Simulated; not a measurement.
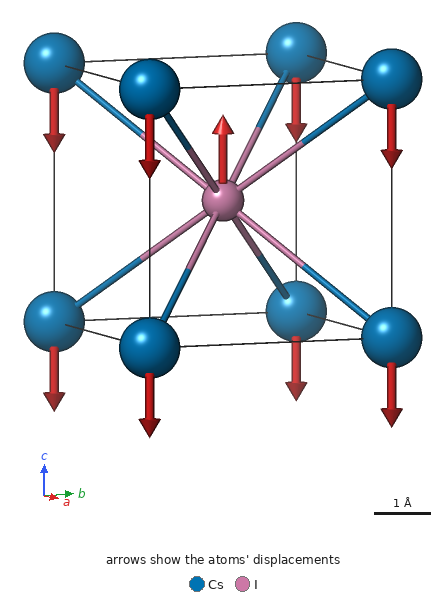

One vibrational mode of solid CsI (a generated structure) at the zone centre. Displacements are drawn as red arrows; their common scale and sign are arbitrary. A ball-and-stick model of the cell of the calculation, seen slightly off an axis.

All numbers below come from DFT PBE, scalar-relativistic, plane waves, PAW.

The input:
```yaml
crystal:
  lattice:
    - [4.6658963226, 0.0, 0.0]
    - [0.0, 4.6658963226, 0.0]
    - [0.0, 0.0, 4.6658963226]
  atoms:
    - { symbol: Cs, position: [0.0, 0.0, 0.0] }
    - { symbol: I, position: [0.5, 0.5, 0.5] }
basis:
  ecutwfc: 420
kpoints:
  mp_grid: { grid: [6, 6, 6] }
hamiltonian:
  xc: pbe
scf:
  occupations: { method: fixed }
output:
  eigenvalues: true
phonons:
  method: dfpt
  dielectric: true
  rigid_motions: translations
  eigenvectors: true
  qmesh: [2, 2, 2]
  temperatures: { t_max: 1000, t_step: 100 }
  qpath:
    path:
      - [[0.0, 0.0, 0.0], [0.0, 0.5, 0.0], [0.5, 0.5, 0.0], [0.0, 0.0, 0.0], [0.5, 0.5, 0.5], [0.0, 0.5, 0.0]]
      - [[0.5, 0.5, 0.5], [0.5, 0.5, 0.0]]
    npoints: 8
```

Launched with:
```bash
dft run input.yaml --threads 1 --pin off --max-ram 2560MiB --backend cpu --events-out ev --progress --plain --runs-dir out
```

Frequencies are those without the non-analytic (LO–TO) term.

> Describe the mode and give its frequency.

This is the T₁u mode (triply degenerate; one member of the set is drawn) at 47 cm⁻¹, the only optical level, infrared-active by symmetry. The I sublattice moves against the Cs sublattice, along c; the kinetic energy is shared as I 51 %, Cs 49 %. Its infrared intensity is 1.9 (D/Å)²/amu for the set. The value is the transverse one; the longitudinal partner lies at 79 cm⁻¹.

The PBE phonon run behind this needed 2.1 min of wall time on one thread of Arm Neoverse V1, with a peak memory of 0.64 GiB. The host was shared with other jobs. The program was a development build.
